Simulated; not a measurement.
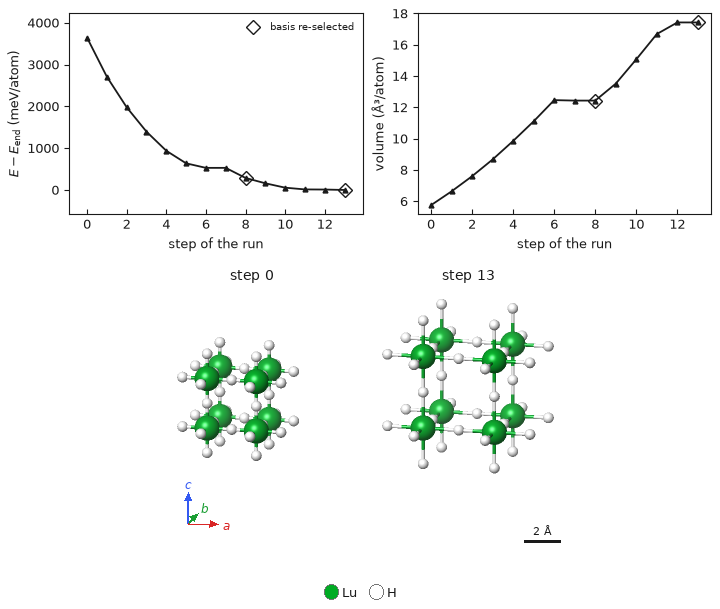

First and last geometry of a relaxation of a crystal of LuH₃ (a generated structure, set up in Pm-3m) (coarse preliminary run), with the history of the run. Style: ball-and-stick. Shown: the cell of the calculation, slightly off an axis.

Theory: DFT PBE, scalar-relativistic, plane waves, PAW.

The input:
```yaml
crystal:
  lattice:
    - [2.84371501, 0.0, 0.0]
    - [0.0, 2.84371501, 0.0]
    - [0.0, 0.0, 2.84371501]
  atoms:
    - { symbol: Lu, position: [0.0, 0.0, 0.0] }
    - { symbol: H, position: [0.5, 0.0, 0.0] }
    - { symbol: H, position: [0.0, 0.5, 0.0] }
    - { symbol: H, position: [0.0, 0.0, 0.5] }
basis:
  ecutwfc: 420
kpoints:
  mp_grid: { grid: [6, 6, 6] }
hamiltonian:
  xc: pbe
scf:
  occupations: { method: gaussian, width: 0.1 }
  lower_state_search: "off"
output:
  forces: true
  stress: true
  eigenvalues: true
relax:
  adjacent_minimum: "off"
  f_tol: 0.04
  max_steps: 70
  cell: { stress_tol: 0.4 }
```

Launched with:
```bash
dft run input.yaml --threads 1 --pin off --max-ram 2048MiB --backend cpu --events-out ev --progress --plain --runs-dir out
```

### What do the curves and the structures tell?

It converged. Over 11 accepted moves (13 points after the start) the energy falls by 3643 meV per atom. All forces vanish by symmetry, so only the cell relaxes. The pressure goes from 200.33 to 0.20 GPa. The SCF was repeated twice at an unchanged geometry on a basis and grid sized afresh for the cell, which shifted the energy by 241 meV per atom at most. The atoms keep their places relative to the cell (all moves are under 0.005 Å). Cell: a = b = c 2.844 → 4.116 Å (+44.7 %). Volume +203.2 %. Among the contacts that change: Lu1–Lu1 2.844 → 4.116 Å, Lu1–H2 1.422 → 2.058 Å. The space group stays Pm-3m (No. 221). The run took 16 s on 1 thread of Arm Neoverse V2, with other jobs on the host, peak memory 0.32 GiB.

```json
{"step": "0", "E − E(0), meV/atom": "0.00", "pressure, GPa": "200.33", "volume, Å³/atom": "5.749", "note": ""}
{"step": "1", "E − E(0), meV/atom": "-935.19", "pressure, GPa": "144.46", "volume, Å³/atom": "6.632", "note": ""}
{"step": "2", "E − E(0), meV/atom": "-1665.25", "pressure, GPa": "102.94", "volume, Å³/atom": "7.600", "note": ""}
{"step": "3", "E − E(0), meV/atom": "-2248.57", "pressure, GPa": "75.09", "volume, Å³/atom": "8.669", "note": ""}
{"step": "4", "E − E(0), meV/atom": "-2705.64", "pressure, GPa": "50.72", "volume, Å³/atom": "9.853", "note": ""}
{"step": "5", "E − E(0), meV/atom": "-3005.90", "pressure, GPa": "26.96", "volume, Å³/atom": "11.107", "note": ""}
{"step": "6", "E − E(0), meV/atom": "-3114.66", "pressure, GPa": "-0.53", "volume, Å³/atom": "12.464", "note": ""}
{"step": "7", "E − E(0), meV/atom": "-3114.78", "pressure, GPa": "0.07", "volume, Å³/atom": "12.434", "note": ""}
{"step": "8", "E − E(0), meV/atom": "-3355.92", "pressure, GPa": "23.29", "volume, Å³/atom": "12.434", "note": "same geometry, new basis"}
{"step": "9", "E − E(0), meV/atom": "-3483.77", "pressure, GPa": "15.32", "volume, Å³/atom": "13.517", "note": ""}
{"step": "10", "E − E(0), meV/atom": "-3588.67", "pressure, GPa": "7.36", "volume, Å³/atom": "15.073", "note": ""}
{"step": "11", "E − E(0), meV/atom": "-3630.31", "pressure, GPa": "1.85", "volume, Å³/atom": "16.686", "note": ""}
{"step": "12", "E − E(0), meV/atom": "-3633.18", "pressure, GPa": "-0.05", "volume, Å³/atom": "17.429", "note": ""}
{"step": "13", "E − E(0), meV/atom": "-3643.30", "pressure, GPa": "0.20", "volume, Å³/atom": "17.429", "note": "same geometry, new basis"}
```
